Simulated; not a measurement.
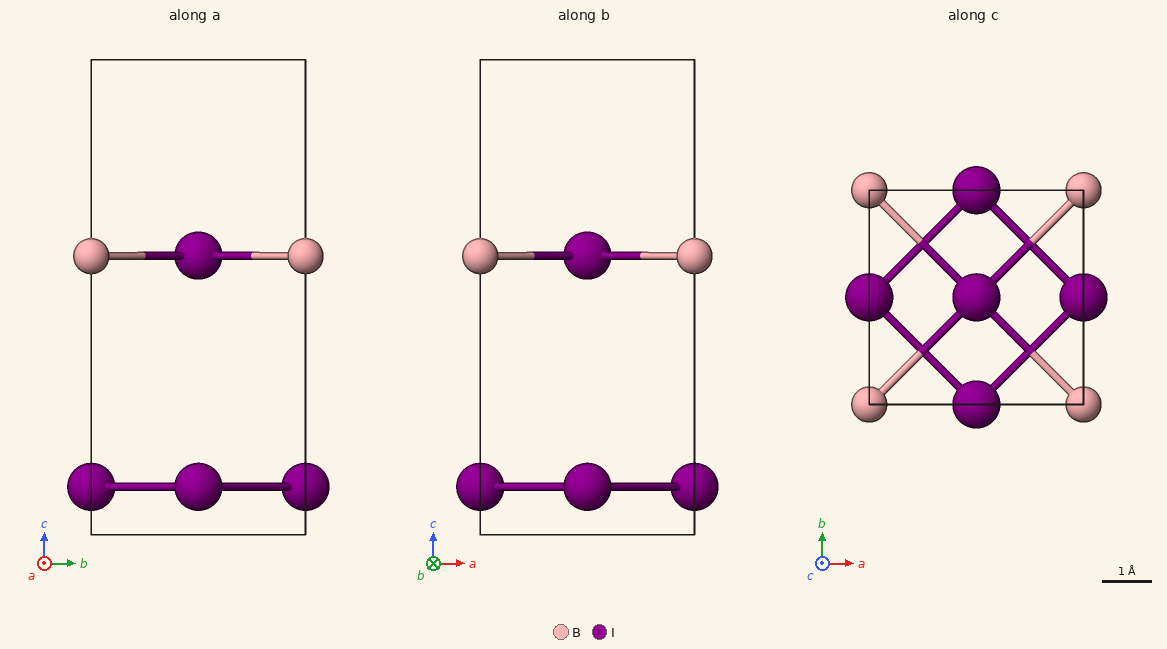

The figure gives a ball-and-stick picture of the atoms, viewed along the a axis, along the b axis and along the c axis. Thin lines show the conventional unit cell, with boundary atoms drawn in all their periodic places.

Lattice parameters: a = 4.3879 Å, b = 4.3879 Å, c = 9.7299 Å, α = 90.000°, β = 90.000°, γ = 90.000°.

Question: Transcribe the picture into a CIF with its space group and independent sites, with free fractional coordinates to two decimals.

Answer:
```cif
data_structure
_symmetry_space_group_name_H-M 'P 4 m m'
_symmetry_Int_Tables_number 99
_cell_length_a 4.3879
_cell_length_b 4.3879
_cell_length_c 9.7299
_cell_angle_alpha 90.000
_cell_angle_beta 90.000
_cell_angle_gamma 90.000
_cell_volume 187.34
loop_
_atom_site_label
_atom_site_type_symbol
_atom_site_symmetry_multiplicity
_atom_site_Wyckoff_symbol
_atom_site_fract_x
_atom_site_fract_y
_atom_site_fract_z
_atom_site_occupancy
B1 B 1 a 0.00 0.00 0.59 1
I1 I 2 c 0.50 0.00 0.10 1
I2 I 1 b 0.50 0.50 0.59 1
```

The cell started as a random cell made by a generator, so it need not be a real form of the compound. Earlier steps of the study may have refined or changed the cell and positions. It went into a calculation with the program.

Run time: the PBE single point behind this (4 atoms in its input) took 2.4 min of wall time on one thread of Arm Neoverse V1, with a peak memory of 0.73 GiB. Command: `dft run input.yaml --threads 1 --pin off --max-ram 2048MiB --backend cpu --events-out ev --progress --plain --runs-dir out`. The host was shared, so the time is rough. The program was a development build.
